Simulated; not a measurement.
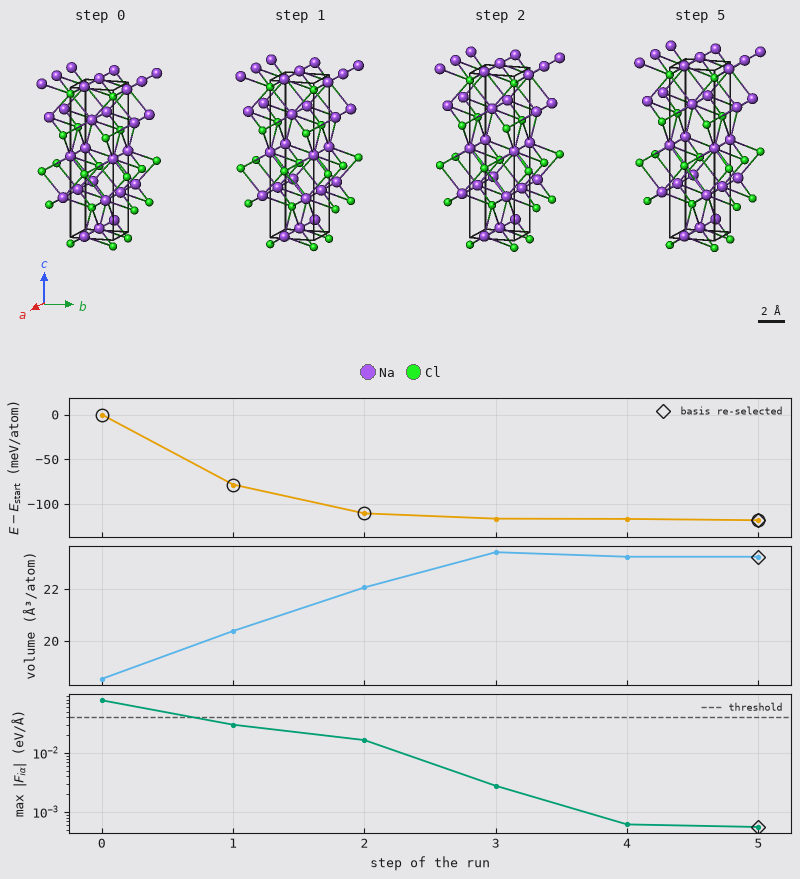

Frames of a relaxation of crystalline NaCl (a generated structure, set up in I4_1md) (coarse preliminary run), marked on the history of the run. A ball-and-stick model of the conventional cell (2 times the calculation's cell), seen slightly off an axis. Lengths and directions refer to the drawn axes.

Level of theory: DFT PBE, scalar-relativistic, plane waves, PAW.

Input file:
```yaml
crystal:
  lattice:
    - [-1.76301758, 1.76301758, 5.96576935]
    - [1.76301758, -1.76301758, 5.96576935]
    - [1.76301758, 1.76301758, -5.96576935]
  atoms:
    - { symbol: Na, position: [0.542, 0.542, 0.0] }
    - { symbol: Na, position: [0.292, 0.792, 0.5] }
    - { symbol: Cl, position: [0.958, 0.958, 0.0] }
    - { symbol: Cl, position: [0.708, 0.208, 0.5] }
basis:
  ecutwfc: 420
kpoints:
  mp_grid: { grid: [8, 8, 8] }
hamiltonian:
  xc: pbe
scf:
  occupations: { method: gaussian, width: 0.1 }
  lower_state_search: "off"
output:
  forces: true
  stress: true
  eigenvalues: true
relax:
  adjacent_minimum: "off"
  f_tol: 0.04
  max_steps: 70
  cell: { stress_tol: 0.4 }
```

Command:
```bash
dft run input.yaml --threads 1 --pin off --max-ram 2560MiB --backend cpu --events-out ev --progress --plain --runs-dir out
```

Describe the path.

The energy falls by 118 meV per atom in 4 accepted moves (5 points after the start). The largest force component goes from 0.078 to 0.00056 eV/Å. The pressure goes from 8.95 to 0.12 GPa. At 1 point the geometry stayed and the basis and grid were re-selected for the new cell (energy shift of 1.4 meV per atom at most each time). The largest moves relative to the cell, 0.016 Å, are those of Na1, Na2, Cl3 and Cl4. Na2 goes along +c. Largest moves by element: Na 0.016 Å, Cl 0.016 Å. Cell: a = b 3.526 → 3.704 Å (+5.1 %), c 11.932 → 13.555 Å (+13.6 %). Volume +25.4 %. Some distances before and after: Na1–Cl4 2.652 → 2.890 Å, Na1–Cl3 2.687 → 2.869 Å. Bond angles that change, for instance: Na2–Cl4–Na2 136.2° → 131.8°, Cl3–Na1–Cl3 136.2° → 131.8°, Na1–Cl4–Na1 83.3° → 79.7°. The space group stays I4_1md (No. 109). Cost: 41 s on 1 thread of Arm Neoverse V2, on a shared host, peak memory 0.4 GiB. Energy changes below include the shifts from bases selected anew. From step 0 to 1: volume +9.9 %, energy −78.2 meV per atom. From step 1 to 2: volume +8.2 %, energy −32.2 meV per atom. From step 2 to 5: volume +5.4 %, energy −7.7 meV per atom.
